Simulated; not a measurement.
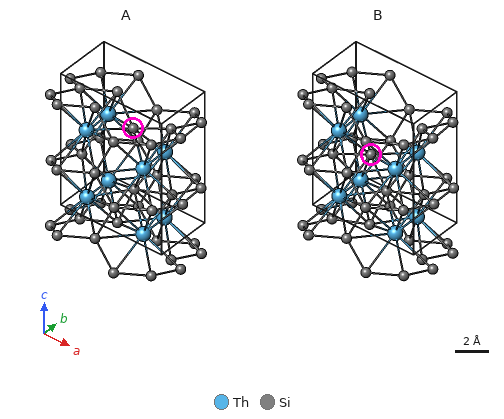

The two relaxed end points of a path for a defect cell of composition Th$_{8}$Si$_{15}$ (23 atoms in the cell). Style: ball-and-stick. Shown: the reduced simulation cell (origin moved), slightly off an axis. The moving atom is ringed, with any periodic copies. Lengths and directions refer to the drawn axes. Bonds to atoms that aren't drawn are left out.

The calculation used an electronic-structure code, DFT PBE, scalar-relativistic, plane waves, PAW.

Run with plane-wave cutoff 420 eV; k-point mesh 4 × 4 × 4; Gaussian smearing 0.05 eV; 3 movable images; climbing image.

Start:
```xyz
23
Lattice="-4.1360 4.1360 14.4226 2.0680 -2.0680 7.2113 4.1360 4.1360 -14.4226" Properties=species:S:1:pos:R:3 pbc="T T T"
Th   -0.0059    8.2361    0.0364
Th   -0.0371    2.0897    3.5754
Si    0.1578   -0.0010    5.8820
Si    2.0694    0.0198    2.5569
Si    4.1320    4.1263   -6.0971
Th    2.0784    2.0662   -7.1914
Th    2.0978    4.1594   -3.6166
Si    1.9388    2.0688   -1.2606
Si    4.1217    2.0974   -4.7841
Si    4.1353    2.0568   -2.3500
Si    2.0722    2.0244    1.1898
Th   -2.0652    2.0695    7.2083
Th   -2.0355    4.1096   10.8195
Si    2.0665    6.2012   -1.1683
Si   -0.0060    2.0381    9.5971
Si   -0.0104    2.0749   12.0255
Si   -2.0581    2.1124   15.6903
Th    0.0028    4.1761    0.0150
Th   -0.0444    6.1777    3.5816
Si    0.0012    4.1358    6.0126
Si    2.0740    4.1201    2.3543
Si    2.0772    4.1401    4.7921
Si   -0.0146    4.1480    8.4369
```

End:
```
CELL_PARAMETERS angstrom
-4.13596 4.13596 14.42265
2.06798 -2.06798 7.21132
4.13596 4.13596 -14.42265
ATOMIC_POSITIONS crystal
Th 0.99884 0.00841 0.00015
Th 0.37848 0.24625 0.25332
Si 0.17162 0.80136 0.22933
Si 0.08795 0.67104 0.24992
Si 0.28438 0.56970 0.99571
Th 0.99796 0.99088 0.49183
Th 0.37494 0.24344 0.74724
Si 0.20823 0.41043 0.49971
Si 0.08944 0.66382 0.75304
Si 0.16901 0.86596 0.76379
Si 0.28771 0.58248 0.49644
Th 0.50351 0.98931 0.99754
Th 0.87533 0.24688 0.24776
Si 0.70767 0.41605 0.99869
Si 0.57609 0.65705 0.24171
Si 0.66625 0.82871 0.24880
Si 0.79632 0.58336 0.00261
Th 0.50442 0.00974 0.50682
Th 0.87004 0.24563 0.74309
Si 0.70879 0.41285 0.49667
Si 0.58147 0.66589 0.74859
Si 0.66699 0.83017 0.74815
Si 0.79571 0.58264 0.49947
```

What barrier does the band find between them, and by what path?

Answer. The two ends have the same energy, and the highest point, image 2, lies 0.273 eV above the start. It is a vacancy jump: a nearby atom moves into the empty site and leaves its own site empty. A Si atom travels furthest, 1.97 Å from end to end, roughly along [−1 0 −2], on a straight line. At the highest image its nearest neighbour (Si) is 2.90 Å away, against 2.45 Å at the start, and the surrounding atoms stand up to 0.17 Å off the mean of their end positions. The band converged in 5 iterations, with a climbing image at the top.

Energies of the converged images:

```csv
image,path (Å),E (eV)
0,0.00,0.000
1,0.51,0.147
2,1.03,0.273
3,1.55,0.147
4,2.06,0.000
```

The geometry at the top of the path:

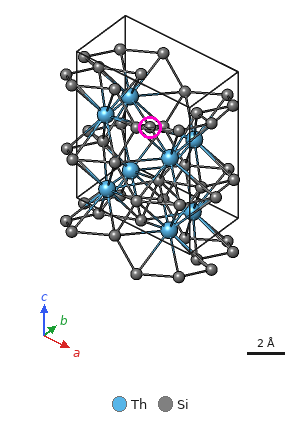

Limits of the set-up: the periodic images lie only 7.8 Å apart, so the values are limited by the cell's size.

Timing: the run behind this (23 atoms in its input) needed 13 min of wall time on 8 threads (processor not recorded). Command: `dft run input.yaml --threads 8 --pin off --max-ram 12288MiB --backend cpu --events-out ev --progress --plain --runs-dir out`. The program was a development build.
